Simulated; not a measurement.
Run report: AgAu, density-of-states calculation (part 1 of 2)

The run: density-of-states calculation of AgAu (P4₂22, 16 atoms in the cell). Method and program: DFT PBE, scalar-relativistic, plane waves, PAW, no spin polarisation.

The structure was built on a prototype by a generator; it need not be a known phase. It belongs to a series of runs on one base structure; here: elements placed on the bcc lattice at random, relaxed. Figures and captions count atoms from 1; the log counts them from 0 in places.

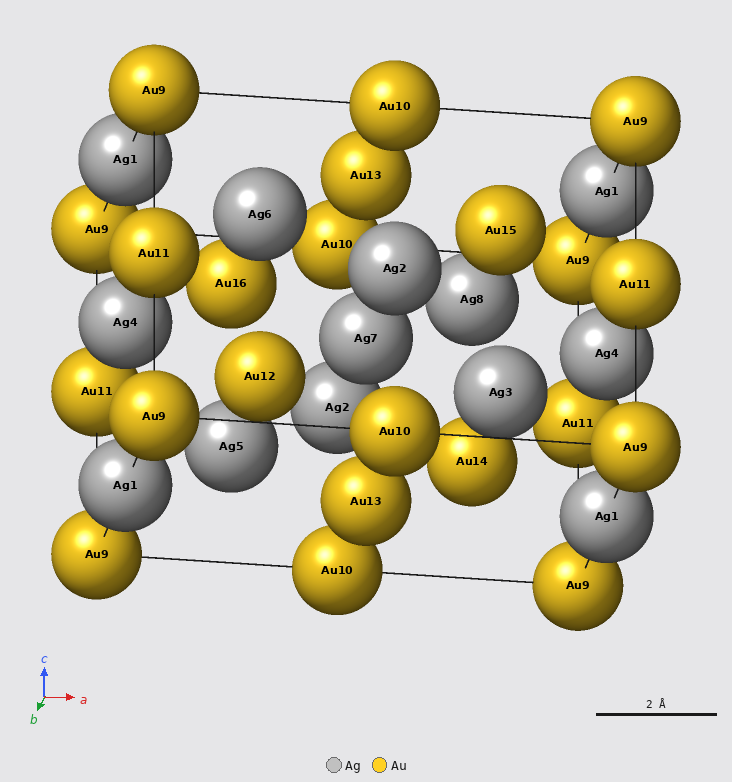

The structure (spheres-only view of the cell of the calculation, seen at an oblique angle; atoms are numbered from 1 in the order of the input). An atom can appear more than once, as a periodic image.

## Results in brief

- outcome: converged
- space group (tolerance 0.01 Å): P4₂22 (93)
- electrons treated: 304
- free energy: −165919.8853 eV
- Fermi energy: 17.773 eV
- gap on the k-point mesh: none (metallic)
- pressure: −0.33 GPa
- largest force (length of the vector): 0.020 eV/Å
- hardware: 4 threads of AMD EPYC (Zen 5), 64 GiB of memory available, shared host
- wall time: 21 s (CPU time 82 s)
- peak memory: 2.2 GiB

The program warns: near-symmetries of the structure were not used; the structure was made exactly symmetric. Spin–orbit coupling is left out, which matters for Au.

## The input
```yaml
crystal:
  lattice:
    - [8.154002, 1.0e-06, 0.0]
    - [8.0e-06, 5.927711, 0.0]
    - [-1.0e-06, 0.0, 5.927621]
  atoms:
    - { symbol: Ag, position: [0.9995490303, 0.4999584916, 0.9998014018] }
    - { symbol: Ag, position: [0.4995499397, 0.9999531264, 0.4997994007] }
    - { symbol: Ag, position: [0.7495528019, 0.2504723549, 0.2503193752] }
    - { symbol: Ag, position: [0.9995517661, 0.4999570205, 0.4998057829] }
    - { symbol: Ag, position: [0.2495471767, 0.7494379402, 0.2503199912] }
    - { symbol: Ag, position: [0.2495482227, 0.2504725853, 0.7492852141] }
    - { symbol: Ag, position: [0.4995451711, 0.4999485143, 0.4998020649] }
    - { symbol: Ag, position: [0.7495451586, 0.749429666, 0.7492826059] }
    - { symbol: Au, position: [0.9995454986, 0.9999517152, 0.9998002523] }
    - { symbol: Au, position: [0.4995509698, 0.9999525214, 0.999804279] }
    - { symbol: Au, position: [0.9995477668, 0.9999558473, 0.4998058341] }
    - { symbol: Au, position: [0.2495441127, 0.2511652632, 0.251011291] }
    - { symbol: Au, position: [0.4995477857, 0.4999509994, 0.9998083409] }
    - { symbol: Au, position: [0.7495496601, 0.7487370182, 0.2510178326] }
    - { symbol: Au, position: [0.7495471417, 0.2511674685, 0.7485891328] }
    - { symbol: Au, position: [0.2495528859, 0.7487426492, 0.7485895926] }
basis:
  ecutwfc: 420
kpoints:
  mp_grid: { grid: [4, 6, 6] }
hamiltonian:
  xc: pbe
scf:
  occupations: { method: gaussian, width: 0.1 }
  n_extra_bands: 8
output:
  forces: true
  stress: true
  eigenvalues: true
  populations: true
  dos:
    method: { smearing: { sigma: 0.1, scheme: gaussian } }
    projected: true
    de: 0.02
```

Launch command:
```bash
dft run input.yaml --threads 4 --pin off --max-ram 9216MiB --backend cpu --events-out ev --progress --plain --runs-dir out
```

## What the program printed
```
Warning: the atoms were moved onto the symmetric positions of the space group found under crystal.symmetry.tolerance 1.0e-5 (fractional; no operation is sought that the atoms, as they stand in a round, miss by more than twice it, and no atom is moved by as much as it), and the run uses the moved positions. Before a round's move an operation carried an atom to 7.81e-5 Å from where it should land, the largest such distance. Atom 11 (counting from 0) moved farthest, by 4.34e-5 Å; the longest move in fractions of the cell, of whichever atom, is 0.62 of the tolerance, in 1 round. To run the atoms as typed, lower crystal.symmetry.tolerance until the operations that they miss are no longer found, or set crystal.symmetry.detect: false (a key that needs symmetry detection or time reversal refuses this as the deck is read). The positions used, in the order of the run's atom list: position: [0.999548443025, 0.49995332385, 0.9998026495]; position: [0.499548443025, 0.99995332385, 0.49980264950000003]; position: [0.7495490833, 0.25047265735, 0.2503205361]; position: [0.999548443025, 0.49995332385, 0.4998026495]; position: [0.24954780275, 0.74943399035, 0.2503205361]; position: [0.24954780275000002, 0.25047265735, 0.7492847629]; position: [0.499548443025, 0.49995332385, 0.4998026495]; position: [0.7495490833, 0.74943399035, 0.7492847629]; position: [0.999548443025, 0.99995332385, 0.9998026495]; position: [0.499548443025, 0.99995332385, 0.9998026495]; position: [0.999548443025, 0.99995332385, 0.49980264950000003]; position: [0.249548492225, 0.251166589925, 0.25101524905]; position: [0.499548443025, 0.49995332385, 0.9998026495]; position: [0.749548393825, 0.748740057775, 0.25101524905]; position: [0.749548393825, 0.251166589925, 0.74859004995]; position: [0.24954849222499997, 0.748740057775, 0.74859004995]; The lattice was moved too: crystal.lattice misses the space group found at crystal.symmetry.tolerance 1.0e-5 in a digit that the deck types, which is why this is a warning: making the lattice exact moves one of its numbers by a whole unit of that number's last typed decimal, or more. The operation that it misses by the most changes a squared length by the fraction 2.96e-6. The run uses the lattice that is a stretch of the typed one, with no rotation, onto the one that keeps every operation to a double's rounding (on a very oblique basis the stretch itself rounds by more); the deck's lattice vector that moved farthest moved by 6.04e-6 Å. To run the lattice as typed, set crystal.symmetry.tolerance under 3.37e-7, the least fraction by which an operation that the lattice misses changes a squared length (the same key also sets how far an atom may lie from its image, so lowering it can lose operations that the atoms keep only within it), or set crystal.symmetry.detect: false, as for the atoms. crystal.lattice made exact, in Å and degrees: [[8.154001999998497, -5.0022938871308716e-6, 6.877971786656739e-7], [3.6365152350962476e-6, 5.927711000004283, 1.2271135853948626e-13], [-4.999999999999119e-7, 1.8402907812479982e-13, 5.927621000000063]]. Pasted over the deck's crystal.lattice, beside positions in fractional coordinates, it runs the same cell (given as lengths and angles, that cell in the form's own orientation, a rigid turn of the misfit's size from the one run here, for which a checkpoint.post_process_only pass over this run's state can be refused: where this run relaxes nothing, give such a pass this deck's own crystal.lattice, as typed; behind a relaxation, as crystal.lattice, the state's own cell, identity.cell in its checkpoint.json), and a matrix so pasted ends this notice, except on a very skew basis of the lattice, where the rounding of the pasted numbers themselves can read as a misfit: the cell is then moved again, and that move is told again. The lattice as run is in this notice's lattice.as_run_ang field (Run.prep()["deck_notices"] in Python, the deck_notice line of an events file, deck_notices of dft run --dry-run=json, or deck_notices in record.json in the deck's checkpoint.write directory).
Warning: 4 symmetry operations that the atoms keep within the bar at which the run's group was sought (crystal.symmetry.tolerance 1.0e-5, or twice it) were not taken beside the 4 unitary ones that the detection took (of a slab, those that keep its plane). If the more symmetric cell is meant, write the vectors of crystal.lattice to more decimals, or, with the positions in fractional coordinates, give it by lengths and angles (which lays the cell in the standard orientation, to which the deck's other Cartesian keys then refer), with the lengths that are meant to be equal typed equal, the angles likewise, and each angle that the symmetry fixes typed at its exact value (of a frozen-density pass: in the run whose state it reads). The detection then takes those 4 too, where the atoms keep them as a group. The lattice (crystal.lattice as typed, or as saved on a frozen-density pass laid at its state's geometry) misses each of them by more than the tolerance, the farthest off changing a squared length by the fraction 3.0e-5. The run does not impose them: its cell is that one, or, where this deck is also told that its lattice was moved onto its group, that cell laid onto the operations that were taken. If the cell is strained on purpose, what lies past the tolerance is rightly left out.
scf.n_extra_bands = 8 over 152 filled bands (N_el = 304.0): the run solves 160 bands
Engine: dft, x86_64-unknown-linux-gnu
Pseudopotentials: kind: paw
Pseudopotential: Ag, paw, valence charge 19, recommended cutoff 420 eV (normal), Ag.paw
Pseudopotential: Au, paw, valence charge 19, recommended cutoff 420 eV (normal), Au.paw
Functional definition: PBE
  parameter kappa = 0.804
  parameter beta = 0.06672455060314922
  exchange = pbe_x(kappa = kappa, mu = beta*pi^2/3)
  correlation = pbe_c(beta = beta)
Crystal: 16 atoms, lattice volume = 286.509 Å³
Basis set: ecut = 420 eV, 5547 PW (Γ), exchange–correlation on 120×80×80 points (8 copies of the dense FFT grid, shifted against one another)
Bands: 160, of which v1, the nominal top of the filled ones, is band 152 counted from 1 (151 counted from 0)
Symmetry: 4 space group operations
Space group: P222 (ITA 16), of the structure as read, at distance tolerance 6.6e-5 Å
k-points: 48 of 144 (time reversal used)
Non-local potential: Ag, projectors of the file, l = 0: 3, l = 1: 2, l = 2: 2, l = 3: 1
Non-local potential: Au, projectors of the file, l = 0: 3, l = 1: 2, l = 2: 2, l = 3: 1
PAW form: soft (Blöchl's): semilocal exchange-correlation on the pseudo side does not see the compensation charge
PAW one-centre angular grid: Ag, 590 points (default); XC on 64 Gauss nodes
PAW one-centre angular grid: Au, 590 points (default); XC on 64 Gauss nodes
Initial density: superposition of atomic densities (neutral atoms: chi_scale 0, normalization atom), corrected by the library's trained network
Initial wavefunctions: pseudopotential atomic-orbital guess
Functional: x = pbe(κ = 0.804, μ = 0.2195149727645171), c = pbe(β = 0.06672455060314922)
SCF iter   1: F=—  HF=-165919.877059 eV  |F-HF|=—  |Δ(HF+E_count)|=         —  Δρ=1.78e-3  dr2=7.30e-3  ethr=1.77e-3  ⟨swp⟩=4.0  Hψ=23172  notcnv=0
preconditioner: auto → Kerker (q_TF=auto, 2.755 Å⁻¹)  [metal: Δε(μ)=0.015 eV  Ē_g=5.981 eV  σ=0.100 eV  W_gap=0.09  n_scr=106 (ndim 8)  ℏωp=29.1 eV  f_vac=0.000  D(μ)=3.82/eV (n_scr^D=20)]
SCF iter   2: F=—  HF=-165919.885503 eV  |F-HF|=—  |Δ(HF+E_count)|=   8.44e-3  Δρ=8.82e-4  dr2=1.85e-3  ethr=2.40e-6  ⟨swp⟩=2.1  Hψ=13961  notcnv=0
SCF iter   3: F=—  HF=-165919.886144 eV  |F-HF|=—  |Δ(HF+E_count)|=   6.42e-4  Δρ=2.74e-4  dr2=4.25e-4  ethr=6.08e-7  ⟨swp⟩=2.0  Hψ=11809  notcnv=0
SCF iter   4: F=—  HF=-165919.886157 eV  |F-HF|=—  |Δ(HF+E_count)|=   1.29e-5  Δρ=9.23e-5  dr2=5.92e-5  ethr=1.40e-7  ⟨swp⟩=2.0  Hψ=11805  notcnv=0
SCF iter   5: F=—  HF=-165919.885317 eV  |F-HF|=—  |Δ(HF+E_count)|=   8.40e-4  Δρ=3.64e-5  dr2=8.90e-6  ethr=1.95e-8  ⟨swp⟩=2.0  Hψ=11730  notcnv=0
SCF iter   6: F=—  HF=-165919.885316 eV  |F-HF|=—  |Δ(HF+E_count)|=   9.67e-7  Δρ=1.40e-5  dr2=4.82e-7  ethr=2.93e-9  ⟨swp⟩=2.0  Hψ=11798  notcnv=0
SCF iter   7: F=-165919.885316 eV  HF=-165919.885316 eV  |F-HF|=5.02e-8  |Δ(HF+E_count)|=   1.33e-8  Δρ=5.50e-6  dr2=8.56e-8  ethr=3.29e-11  ⟨swp⟩=7.1  Hψ=28876  notcnv=0
SCF 1 converged in 7 iterations: F = -165919.885316 eV  dr2 = 8.56e-8
  greatest PAW one-centre occupation: 1.000 electrons in one spin orbital (limit 2), on the Ag atom at site 6 (counted from 0), in its partial waves of l = 0
```

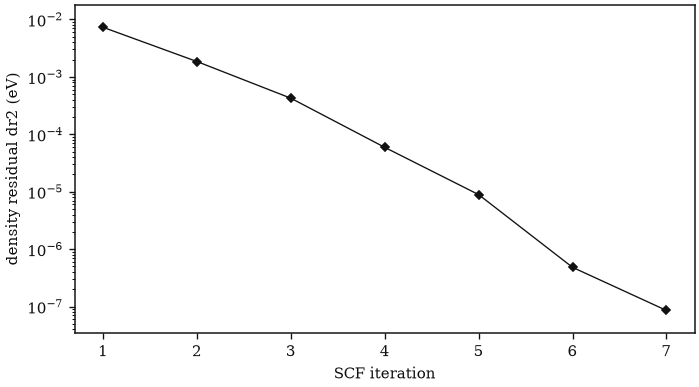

Convergence of the self-consistent field: density residual dr2 against the SCF iteration. The residual falls at every step.

```
SCF converged after 7 iterations
Free energy (F): -165919.885316 eV
Harris-Foulkes:  -165919.885316 eV  (|F-HF|=5.02e-8)
Internal energy: -165919.866201 eV  (E = F + TS)
E sigma→0 (E₀):  -165919.875758 eV
Entropy (-TS):   -0.019115 eV (-1.195 meV/atom)
Fermi energy:    17.773427 eV
--- Per-component energies (eV) ---
  E_band       = -3841.360205
  E_kinetic    = 9048.629914
  E_local      = -32384.147261  (includes V_loc(G=0)·N_el)
  E_nonlocal   = 1234.689397
  E_hartree    = 14260.632178
  E_xc         = -3299.384484
  E_vxc        = -4076.016021  (∫ρ·V_xc dr)
  E_paw        = -108870.411676  (= ΣΔE_a)
  E_vpaw       = -6185.776734  (= ΣTr[D̂ρ^β])
  E_aug_tail   = 0.014165  (compensation charges beyond the density's cutoff)
  E_ewald      = -45909.888434
  E_smearing   = -0.019115  (= −TS)
  E_closure    = -0.000000  (closes the sum)
  Σ components = -165919.885316   (vs F -165919.885316, Δ=0.00e0)
--- Forces (eV/Å), atoms counted from 1 ---
  atom   1  Ag     0.00000000     0.00000000    -0.00000000
  atom   2  Ag    -0.00000000    -0.00000000     0.00000000
  atom   3  Ag    -0.00002653    -0.00994749    -0.00990375
  atom   4  Ag    -0.00000000    -0.00000000     0.00000000
  atom   5  Ag     0.00002653     0.00994749    -0.00990375
  atom   6  Ag     0.00002652    -0.00994750     0.00990375
  atom   7  Ag     0.00000000     0.00000000    -0.00000000
  atom   8  Ag    -0.00002652     0.00994750     0.00990375
  atom   9  Au    -0.00000000    -0.00000000     0.00000000
  atom  10  Au     0.00000000     0.00000000    -0.00000000
  atom  11  Au     0.00000000     0.00000000    -0.00000000
  atom  12  Au     0.00000145    -0.01416190    -0.01412849
  atom  13  Au    -0.00000000    -0.00000000     0.00000000
  atom  14  Au    -0.00000145     0.01416190    -0.01412849
  atom  15  Au    -0.00000147    -0.01416190     0.01412849
  atom  16  Au     0.00000147     0.01416190     0.01412849
  max |Σ_I F_I| component: 1.45e-19 eV/Å
--- Stress (GPa, compression-positive) ---
       -0.208651      -0.000000       0.000000
       -0.000000      -0.386754      -0.000000
        0.000000      -0.000000      -0.385596
  P = ⅓ Tr σ = -0.3270 GPa (-3.270 kbar)
--- Band table (eV; the first three rows and the last of 48) ---
```
